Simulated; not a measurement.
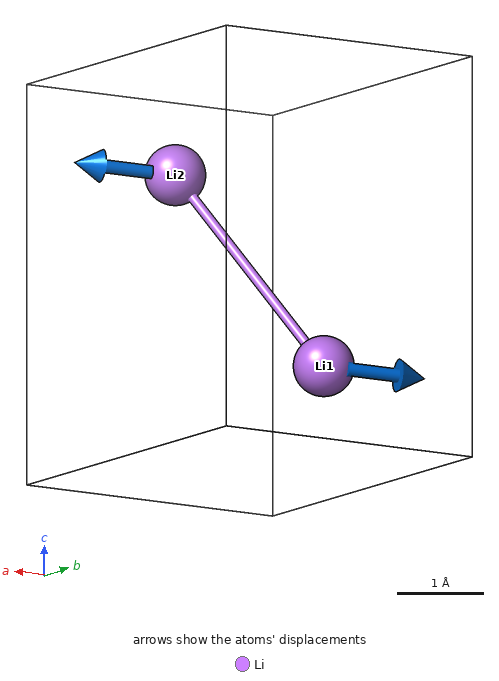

The lowest optical mode of crystalline Li (a generated structure), space group P6₃/mmc (No. 194), at the zone centre. The blue arrows give the relative displacements of the atoms. Style: ball-and-stick. Shown: the cell of the calculation, from a free direction.

Computed with DFT PBE, scalar-relativistic, plane waves, PAW. Settings: plane-wave cutoff 420 eV; k-point mesh 21 × 21 × 12; occupations fermi dirac; smearing width 0.15 eV; no spin polarisation.

The frequencies depend somewhat on the k-mesh and the smearing.

Question: Is the structure stable against all modes at this point?

Answer: Yes: this softest mode has a real frequency, and so have all others here. That speaks for this wave vector alone: the rest of the zone isn't judged here. This is the E₂g mode (doubly degenerate; one member of the set is drawn) at 124 cm⁻¹, the lowest optical level, Raman-active by symmetry. All motion is along a; atoms of one kind move against one another, with no net shift of their sublattice.

The PBE phonon run behind this took 2.8 min (wall time) on one thread of Intel Xeon 6975P-C (Granite Rapids), with a peak memory of 1.2 GiB. Command: `dft run input.yaml --threads 1 --pin off --max-ram 2048MiB --backend cpu --events-out ev --progress --plain --runs-dir out`. The host was shared with other jobs. The program was a development build.
